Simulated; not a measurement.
System: CdO, space group P6_3mc (No. 186) (cell built by us, not taken from a database).

Structure:
```
CELL_PARAMETERS angstrom
3.66988 0.00000 0.00000
-1.83494 3.17821 0.00000
0.00000 0.00000 5.79815
ATOMIC_POSITIONS crystal
Cd 0.66667 0.33333 0.49949
Cd 0.33333 0.66667 0.99949
O 0.66667 0.33333 0.88543
O 0.33333 0.66667 0.38543
```

Method: harmonic phonon frequencies at the irreducible points of a q mesh with atoms at rest in the given cell, q in fractions of the reciprocal cell vectors, no long-range term at q = 0, imaginary frequencies are negative, the first points where there are many; plane waves with PAW datasets. Level: PBE, no spin polarisation.

```csv
setting,value
wave cutoff,420 eV
k mesh,12×12×8
occupations,Fermi–Dirac
smearing width,0.15 eV
pressure,0 GPa
phonon method,linear response
q mesh,2×2×1
```

What does the calculation give for the phonon frequencies at several wave vectors (in fractions of the reciprocal vectors of the given cell)?

No frequency is imaginary, so the structure is stable to these displacements at the wave vectors computed. The highest mode among the wave vectors computed lies at 437.8 cm⁻¹, at (0 −0.5 0).

```csv
at,frequency (cm⁻¹)
(0 0 0),0.0
(0 0 0),0.0
(0 0 0),0.0
(0 0 0),56.1
(0 0 0),56.1
(0 0 0),160.0
(0 0 0),289.5
(0 0 0),321.6
(0 0 0),321.6
(0 0 0),347.0
(0 0 0),347.0
(0 0 0),418.1
(0 -0.5 0),48.7
(0 -0.5 0),74.2
(0 -0.5 0),79.9
(0 -0.5 0),100.8
(0 -0.5 0),150.4
(0 -0.5 0),165.6
(0 -0.5 0),335.1
(0 -0.5 0),351.8
(0 -0.5 0),377.3
(0 -0.5 0),383.1
(0 -0.5 0),430.4
(0 -0.5 0),437.8
```

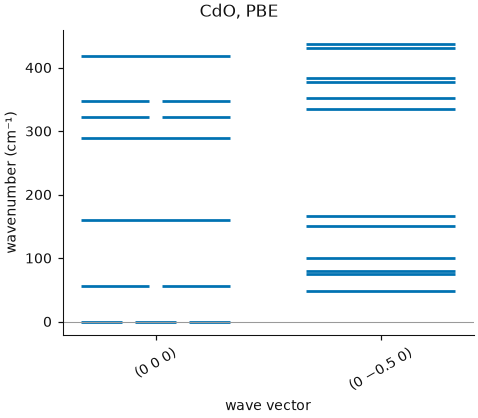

Imaginary frequencies are drawn as negative.

Caveats: levels loosely converged; metal sensitive to the k mesh; no spin polarisation, a magnetic state may lie lower.

The PBE phonon run behind this took 5.9 min (wall time) on one thread of Intel Xeon 6975P-C (Granite Rapids), with a peak memory of 1.6 GiB. The command was `dft run input.yaml --threads 1 --pin off --max-ram 2560MiB --backend cpu --events-out ev --progress --plain --runs-dir out`. The host was shared, so the time is rough. The program was a development build.
